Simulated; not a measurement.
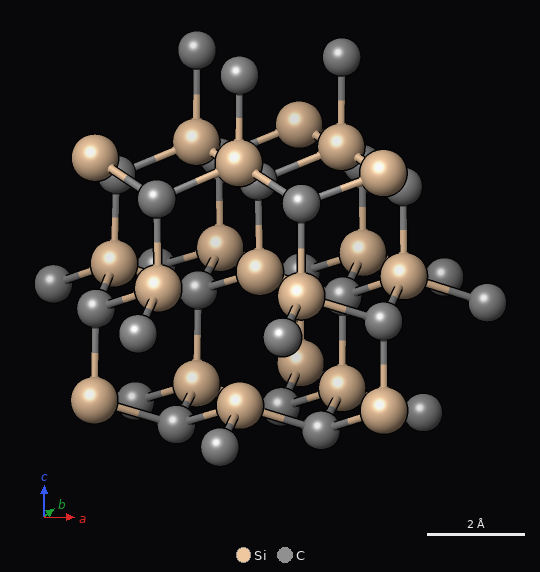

Starting structure of a defect cell of composition Si128C127 (cell charge −2). Style: ball-and-stick. Shown: the atoms within 5.0 Å of the atom that moves most (axes of the cell of the calculation (origin shifted)), slightly off an axis.

Computed with DFT, PBEsol, PAW, plane waves.

(plane-wave cutoff 420 eV; k-point mesh 1 × 1 × 1; mesh shifted by (0.25, 0.25, 0.25); no spin polarisation; atoms relaxed in a fixed cell; force threshold 0.03 eV/Å; at most 80 steps)

```xyz
255
Lattice="12.3123 0.0000 0.0000 0.0000 10.6627 0.0000 0.0000 0.0000 20.1519" Properties=species:S:1:pos:R:3 pbc="T T T"
Si    0.0109   10.6491    5.0140
Si   12.2970    0.0007   15.0871
Si    3.0779    0.0023    5.0057
Si    3.0448    0.0179   15.0852
Si    1.5491    2.6648    5.0403
Si    1.5531    2.6639   15.0798
Si   12.2970    5.3027    5.0248
Si   12.2925    5.3297   15.1111
Si    6.1360   10.6599    5.0595
Si    6.1220    0.0122   15.0837
Si    4.6328    2.6730    5.0538
Si    4.6135    2.6909   15.0982
Si    3.0722    5.3390    5.0148
Si    3.0712    5.3403   15.1419
Si    1.5563    7.9802    5.0482
Si    1.5163    8.0027   15.1028
Si    9.2167   10.6353    5.0250
Si    9.2185   10.6371   15.1073
Si    7.6796    2.6655    5.0283
Si    7.6994    2.6643   15.1400
Si    6.1542    5.3744    5.0532
Si    6.1401    5.3382   15.1540
Si    4.5970    7.9767    5.0254
Si    4.5858    7.9840   15.1037
Si   10.8003    2.6843    5.0275
Si   10.7808    2.7077   15.0964
Si    9.2035    5.3613    5.0280
Si    9.2257    5.3289   15.0690
Si    7.6989    8.0026    5.0720
Si    7.6698    8.0187   15.1154
Si   10.7946    7.9997    5.0192
Si   10.7772    7.9946   15.0902
Si   12.2815    1.7570    2.5512
Si    0.0254    1.7736   12.6039
Si    3.0708    1.7882    2.5240
Si    3.0980    1.7342   12.6028
Si    1.5016    4.4227    2.5026
Si    1.5523    4.4585   12.6069
Si    0.0280    7.0929    2.5308
Si    0.0108    7.0984   12.5857
Si    6.1419    1.7696    2.5154
Si    6.1897    1.7780   12.6105
Si    4.6265    4.4291    2.5078
Si    4.6426    4.4280   12.6103
Si    3.1197    7.1463    2.4939
Si    3.0499    7.0918   12.6325
Si    1.5273    9.7687    2.5265
Si    1.5408    9.7780   12.5703
Si    9.2651    1.7822    2.5356
Si    9.2359    1.7959   12.6164
Si    7.6808    4.4472    2.5288
Si    7.6869    4.4512   12.5633
Si    6.1744    7.1345    2.5468
Si    6.1520    7.1224   12.5762
Si    4.6452    9.7799    2.5142
Si    4.6572    9.7842   12.5798
Si   10.7563    4.4386    2.5276
Si   10.7584    4.4110   12.5969
Si    9.2459    7.0781    2.5499
Si    9.2227    7.1208   12.6093
Si    7.6816    9.7401    2.5418
Si    7.6984    9.7847   12.6017
Si   10.8096    9.7819    2.5048
Si   10.7701    9.7852   12.5849
Si    1.5408    0.9116    7.5484
Si    1.5390    0.8681   17.6366
Si    0.0137    3.5559    7.5884
Si   12.2993    3.5436   17.6015
Si    4.6105    0.8761    7.5633
Si    4.6023    0.8801   17.6619
Si    3.0666    3.5863    7.5537
Si    3.1081    3.5553   17.6273
Si    1.5535    6.2245    7.5417
Si    1.5487    6.2161   17.6444
Si   12.2491    8.8927    7.5677
Si   12.2973    8.8746   17.6516
Si    7.7115    0.8788    7.5626
Si    7.6807    0.9143   17.6400
Si    6.1293    3.5297    7.5400
Si    6.1646    3.5560   17.6174
Si    4.6126    6.1942    7.5295
Si    4.6484    6.2466   17.6068
Si    3.0917    8.9186    7.5191
Si    3.0615    8.8867   17.6364
Si   10.7915    0.8657    7.5407
Si   10.8082    0.8974   17.6038
Si    9.2383    3.5416    7.5400
Si    9.2443    3.5584   17.6538
Si    7.6883    6.2279    7.5369
Si    7.6843    6.2243   17.6178
Si    6.1379    8.8686    7.5725
Si    6.1343    8.8898   17.6836
Si   10.7950    6.2001    7.5380
Si   10.7553    6.2257   17.6186
Si    9.2001    8.9215    7.5182
Si    9.2185    8.8992   17.6217
Si   12.3094    0.0175   10.0685
Si   12.3040   10.6228   20.1390
Si    3.0772    0.0029   10.0741
Si    3.0617    0.0015    0.0031
Si    1.5725    2.6620   10.0916
Si    1.5264    2.6722   20.1349
Si   12.2951    5.3073   10.0902
Si   12.2792    5.3326   20.1490
Si    6.1650   10.6407   10.0791
Si    6.1470    0.0189   20.1295
Si    4.5917    2.6564   10.0543
Si    4.6048    2.6557   20.1311
Si    3.0601    5.3197   10.0469
Si    3.0850    5.3673    0.0047
Si    1.5451    7.9907   10.0738
Si    1.5516    7.9694    0.0165
Si    9.2375   10.6379   10.0361
Si    9.2141   10.6442   20.1349
Si    7.6968    2.6533   10.0819
Si    7.7042    2.7008    0.0040
Si    6.1708    5.3046   10.0647
Si    6.1846    5.3233    0.0261
Si    4.5988    7.9530   10.0345
Si    4.6137    7.9901   20.1423
Si   10.7854    2.6460   10.0600
Si   10.7552    2.6559   20.1514
Si    9.2359    5.3364   10.0776
Si    9.1931    5.3390    0.0041
Si    7.7008    7.9785   10.0537
Si    7.6702    7.9956   20.1306
Si   10.7521    7.9585   10.0776
Si   10.7616    7.9931    0.0332
C    12.2941    0.0224    1.8685
C     0.0089    0.0198   11.9832
C     3.0987    0.0222    1.8581
C     3.0803    0.0210   11.9817
C     1.5212    2.6371    1.8567
C     1.5654    2.6951   11.9647
C    12.3009    5.3480    1.8796
C     0.0057    5.3338   11.9616
C     6.1489    0.0204    1.9089
C     6.1687   10.6506   11.9899
C     4.6014    2.6282    1.8608
C     4.6438    2.6575   11.9477
C     3.0796    5.3465    1.9354
C     3.0818    5.3781   11.9693
C     1.5337    8.0124    1.8943
C     1.5312    8.0190   11.9898
C     9.2242    0.0289    1.8899
C     9.2250    0.0044   12.0080
C     7.6967    2.6758    1.8897
C     7.7256    2.6487   11.9970
C     6.1656    5.3383    1.9098
C     4.6269    8.0340    1.8680
C     4.6284    7.9986   11.9879
C    10.7804    2.7098    1.9252
C    10.7895    2.6593   11.9638
C     9.2345    5.3603    1.8733
C     9.2266    5.3356   11.9545
C     7.6978    7.9876    1.8843
C     7.6976    8.0291   11.9783
C    10.7672    7.9811    1.8859
C    10.7941    7.9941   11.9716
C     0.0076   10.6608    6.9284
C    12.2841   10.6484   16.9796
C     3.0907    0.0395    6.8988
C     3.0634   10.6562   16.9701
C     1.5634    2.6564    6.9548
C     1.5115    2.6288   17.0539
C    12.2934    5.3258    6.9530
C     0.0074    5.3077   17.0143
C     6.1130    0.0210    6.9227
C     6.1730    0.0175   16.9920
C     4.5781    2.6634    6.9083
C     4.5984    2.6691   16.9995
C     3.0903    5.3378    6.9297
C     3.0733    5.3338   16.9827
C     1.5233    8.0228    6.9063
C     1.5998    7.9687   17.0121
C     9.2442    0.0194    6.9315
C     9.2062   10.6520   17.0132
C     7.7243    2.6784    6.9264
C     7.7050    2.6676   17.0219
C     6.1628    5.3717    6.9208
C     6.1544    5.3378   17.0005
C     4.6405    8.0212    6.9165
C     4.5951    8.0121   17.0262
C    10.7683    2.6447    6.9363
C    10.8093    2.6637   17.0028
C     9.2137    5.3236    6.9357
C     9.2409    5.3197   16.9723
C     7.7271    7.9878    6.9082
C     7.6843    7.9948   17.0063
C    10.7967    7.9587    6.9271
C    10.7736    8.0016   16.9749
C    12.2613    1.7854    4.4282
C     0.0309    1.8063   14.4793
C     3.0405    1.7889    4.3948
C     3.1025    1.7753   14.5027
C     1.5257    4.4620    4.3894
C     1.5604    4.4287   14.5214
C    12.3076    7.0936    4.4430
C    12.2935    7.1258   14.5154
C     6.1695    1.8103    4.4227
C     6.1338    1.7707   14.4826
C     4.6027    4.4054    4.3968
C     4.6135    4.4165   14.4892
C     3.0785    7.1006    4.4388
C     3.1038    7.0924   14.5017
C     1.5333    9.7783    4.3978
C     1.5203    9.7876   14.4905
C     9.2586    1.7750    4.4046
C     9.2281    1.7793   14.5165
C     7.6966    4.4221    4.3771
C     7.6871    4.4683   14.5108
C     6.1922    7.1220    4.4329
C     6.1128    7.1166   14.4854
C     4.5994    9.7522    4.4326
C     4.6301    9.7719   14.4915
C    10.8015    4.4256    4.3910
C    10.7908    4.4825   14.4953
C     9.2122    7.0831    4.4390
C     9.2124    7.1159   14.4910
C     7.6779    9.7540    4.4364
C     7.6934    9.7579   14.4744
C    10.7974    9.7558    4.4238
C    10.8068    9.7379   14.4922
C     1.5479    0.9155    9.4297
C     1.5530    0.8784   19.5326
C    12.2847    3.5405    9.4284
C    12.2859    3.5640   19.5036
C     4.6162    0.8798    9.4789
C     4.6288    0.8665   19.4831
C     3.0510    3.5613    9.4600
C     3.0661    3.5614   19.5537
C     1.5341    6.1969    9.4683
C     1.5231    6.2049   19.5108
C     0.0130    8.9044    9.4490
C    12.2853    8.8903   19.5548
C     7.6801    0.8909    9.4558
C     7.7195    0.9022   19.5183
C     6.1738    3.5432    9.4813
C     6.1454    3.5656   19.5219
C     4.5903    6.2321    9.4513
C     4.6467    6.2273   19.5613
C     3.0627    8.9106    9.4436
C     3.0763    8.8883   19.5082
C    10.7639    0.8858    9.4547
C    10.7655    0.8727   19.5256
C     9.2374    3.5768    9.4522
C     9.2161    3.5311   19.5880
C     7.6825    6.2059    9.4573
C     7.6916    6.2523   19.5204
C     6.1677    8.9161    9.4444
C     6.1582    8.9081   19.5308
C    10.7636    6.2052    9.4653
C    10.7592    6.2101   19.5608
C     9.2127    8.8736    9.4536
C     9.2473    8.8828   19.5203
```

What does the optimiser find from here?

After 12 geometry steps the energy has fallen by 4.456 eV per cell of the calculation. Largest force component: 1.7 eV/Å at the start, 0.013 eV/Å at the end. The largest move is that of Si54, 0.32 Å roughly along [−2 −3 −1]. Largest moves by element: Si 0.32 Å, C 0.15 Å. The cell stays as it was. Among the contacts that change: Si44–Si54 3.089 → 2.497 Å, Si54–Si117 3.100 → 2.734 Å, Si44–C140 1.890 → 2.021 Å, Si117–C238 1.856 → 1.967 Å. New near contacts form: Si44–Si54 (3.09 → 2.50 Å). Among the angles between lasting bonds that change: C157–Si54–C213 109.6° → 97.6°, Si46–C151–Si54 110.1° → 101.1°, Si30–C213–Si54 108.2° → 116.8°.

The end point in the same view:

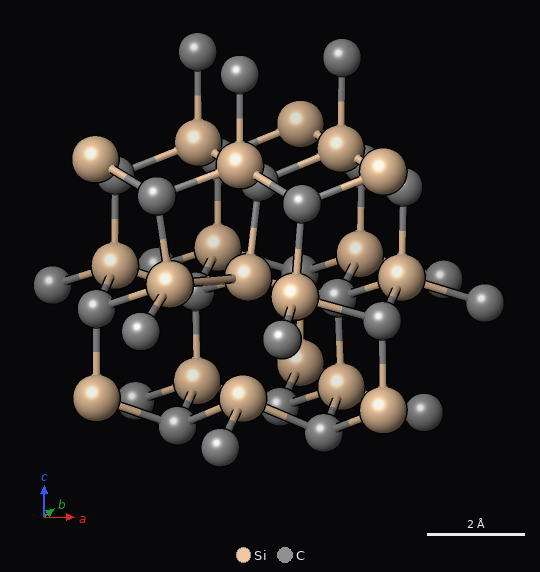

Limits of the set-up: the cell is charged, on a uniform background, and energies carry no finite-size correction.

Timing: the PBEsol relaxation behind this (255 atoms in its input) needed 68 s of wall time on one NVIDIA GB300 GPU, with 8 threads of Arm Neoverse V2. Command: `dft run in.yaml --threads 8 --pin off --max-ram 118750MiB --runs-dir r --events-out ev --progress --plain --backend cuda --devices 0,`. The host was shared with other jobs. The program was a development build.
